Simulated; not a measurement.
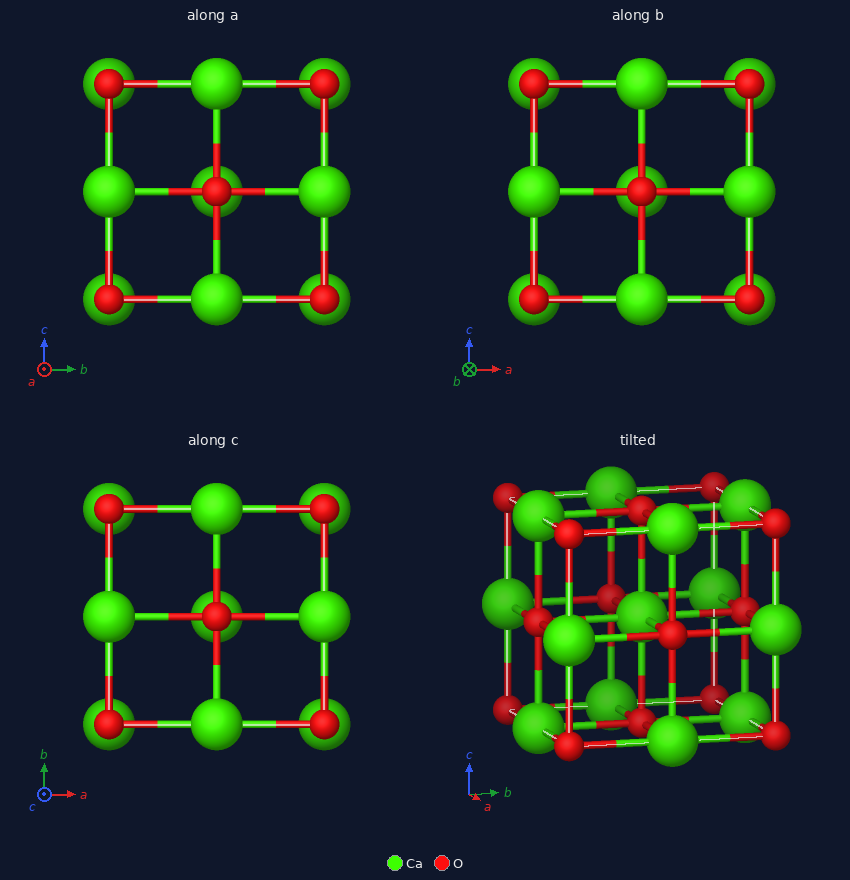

Crystal structure, ball-and-stick style, seen along the a axis, along the b axis, along the c axis and slightly off an axis. The box is the conventional unit cell; atoms on or close to its faces, edges and corners are drawn wherever they repeat.

Lattice parameters: a = 4.767 Å, b = 4.767 Å, c = 4.767 Å, α = 90.00°, β = 90.00°, γ = 90.00°. Put a along x and b in the xy plane.

Question: Record the structure as a POSCAR file.

Answer:
```
Ca O
1.0
     4.767    0.000    0.000
     0.000    4.767    0.000
     0.000    0.000    4.767
Ca O
4 4
Direct
  0.5000 0.0000 0.0000
  0.5000 0.5000 0.5000
  0.0000 0.0000 0.5000
  0.0000 0.5000 0.0000
  0.0000 0.0000 0.0000
  0.0000 0.5000 0.5000
  0.5000 0.0000 0.5000
  0.5000 0.5000 0.0000
```

Origin of the cell: a structure type known for this compound. The cell was then set to another volume. It was the input of a calculation with the program.

The PBEsol single point behind this (2 atoms in its input) needed 0.39 s on 8 threads of Intel Xeon Platinum 8375C (Ice Lake), with a peak memory of 0.37 GiB. The host was shared, and the program was a development build.
